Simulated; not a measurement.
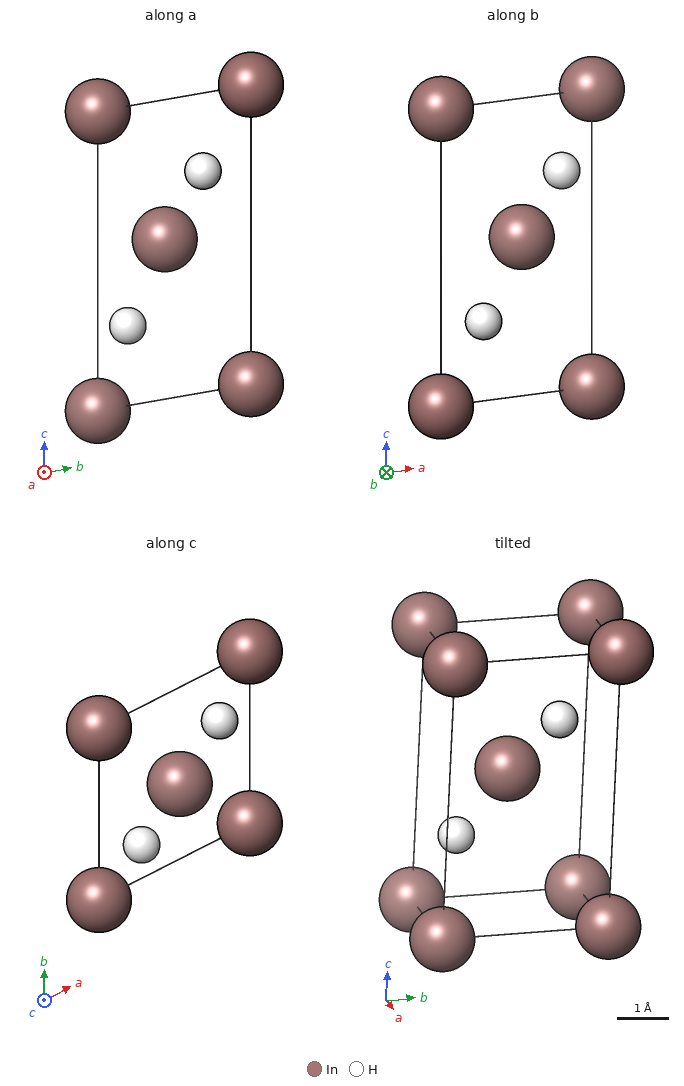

View along the a axis, along the b axis, along the c axis and slightly off an axis, drawn as a spheres-only model. The unit cell is drawn as a box.

Lattice parameters: a = 3.465 Å, b = 3.541 Å, c = 6.133 Å, α = 74.87°, β = 76.29°, γ = 60.87°. Put a along x and b in the xy plane.

### Put the structure into a POSCAR file, with free fractional coordinates to two decimals.

```
In H
1.0
     3.465    0.000    0.000
     1.724    3.093    0.000
     1.453    1.023    5.870
In H
2 2
Direct
  0.00 0.00 0.00
  0.54 0.44 0.53
  0.28 0.20 0.27
  0.80 0.69 0.74
```

The structure was taken from a structure type filled with these elements by a generator (whether the compound takes this form wasn't checked). Earlier steps of the study may have refined or changed the cell and positions. It was set up as input for a calculation with the program.

The PBE cell relaxation behind this (4 atoms in its input) was stopped at its time limit after 5.5 min of wall time on one thread of Arm Neoverse V2, with a peak memory of 0.57 GiB. The host was shared, so the time is rough. The program was a development build.
